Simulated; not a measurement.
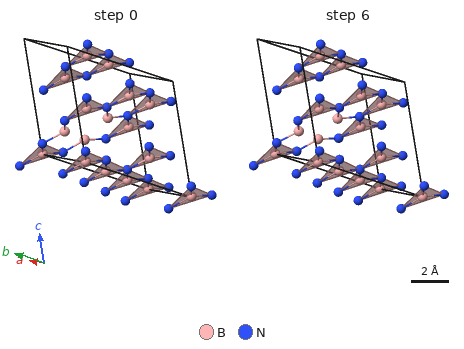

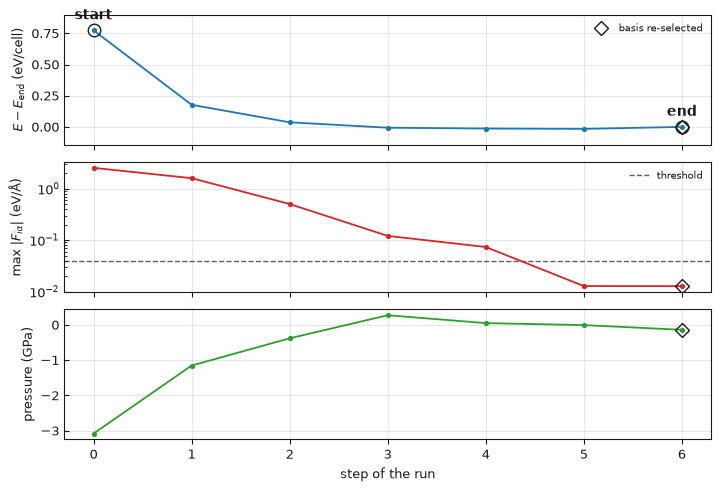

First and last geometry of a relaxation of solid B₁₂N₁₁ (a generated structure, set up in P1) (coarse preliminary run), with the history of the run. A polyhedral model of the cell of the calculation (origin shifted), seen from a free direction.

Case: 1 of 12 N atoms taken out at random.

Method: DFT PBE+D3(BJ), scalar-relativistic, plane waves, PAW. (plane-wave cutoff 420 eV; k-point mesh 3 × 3 × 2; occupations gaussian; smearing width 0.1 eV; mesh shifted by (0, 0, 0.5); no spin polarisation; cell and atoms relaxed; force threshold 0.04 eV/Å; at most 50 steps)

Q: What do the curves and the structures tell?

A: It converged. After 5 accepted moves (6 points after the start) the energy has fallen by 0.774 eV per cell of the calculation. Largest force component: 2.5 eV/Å at the start, 0.013 eV/Å at the end. The pressure goes from −3.08 to −0.14 GPa. At 1 point the geometry stayed and the basis and grid were re-selected for the new cell (energy shift of 16.1 meV per cell of the calculation at most each time). The largest move relative to the cell is that of a B atom, 0.17 Å along [2 2 −1]. Largest moves by element: B 0.17 Å, N 0.08 Å. Cell: a 6.170 → 6.124 Å (−0.8 %), b 6.170 → 6.120 Å (−0.8 %), c 6.747 → 6.714 Å (−0.5 %), α 66.7° → 66.4°, β 66.7° → 66.3°, γ 75.1° → 74.9°. Volume −2.5 %. Near-neighbour distances that change, for instance: B–N 1.377 → 1.450 Å, B–N 1.493 → 1.428 Å, B–N 1.403 → 1.450 Å, B–N 1.501 → 1.457 Å. Bond angles that change, for instance: N–B–N 123.4° → 114.4°, N–B–N 123.2° → 114.8°, B–N–B 122.6° → 116.8°. The space group, which depends on the tolerance, stays P1 (No. 1).

```json
{"step": "0", "E − E(0), meV/atom": "0.00", "largest force component, eV/Å": "2.5382", "pressure, GPa": "-3.08", "volume, Å³/atom": "9.350", "note": ""}
{"step": "1", "E − E(0), meV/atom": "-25.96", "largest force component, eV/Å": "1.5994", "pressure, GPa": "-1.15", "volume, Å³/atom": "9.121", "note": ""}
{"step": "2", "E − E(0), meV/atom": "-32.05", "largest force component, eV/Å": "0.5029", "pressure, GPa": "-0.38", "volume, Å³/atom": "8.996", "note": ""}
{"step": "3", "E − E(0), meV/atom": "-33.94", "largest force component, eV/Å": "0.1208", "pressure, GPa": "0.27", "volume, Å³/atom": "9.161", "note": ""}
{"step": "4", "E − E(0), meV/atom": "-34.22", "largest force component, eV/Å": "0.0735", "pressure, GPa": "0.05", "volume, Å³/atom": "9.124", "note": ""}
{"step": "5", "E − E(0), meV/atom": "-34.35", "largest force component, eV/Å": "0.0128", "pressure, GPa": "-0.01", "volume, Å³/atom": "9.115", "note": ""}
{"step": "6", "E − E(0), meV/atom": "-33.66", "largest force component, eV/Å": "0.0127", "pressure, GPa": "-0.14", "volume, Å³/atom": "9.115", "note": "same geometry, new basis"}
```

Limits of the set-up: the k-point mesh may be coarse for a cell with partly filled bands.

The PBE+D3(BJ) cell relaxation behind this (23 atoms in its input) took 24 s of wall time on 4 threads of Intel Xeon Platinum 8488C (Sapphire Rapids), with a peak memory of 0.69 GiB. Command: `dft run input.yaml --threads 4 --pin off --max-ram 9216MiB --backend cpu --events-out ev --progress --plain --runs-dir out`. The host was shared, so the time is rough. The program was a development build.
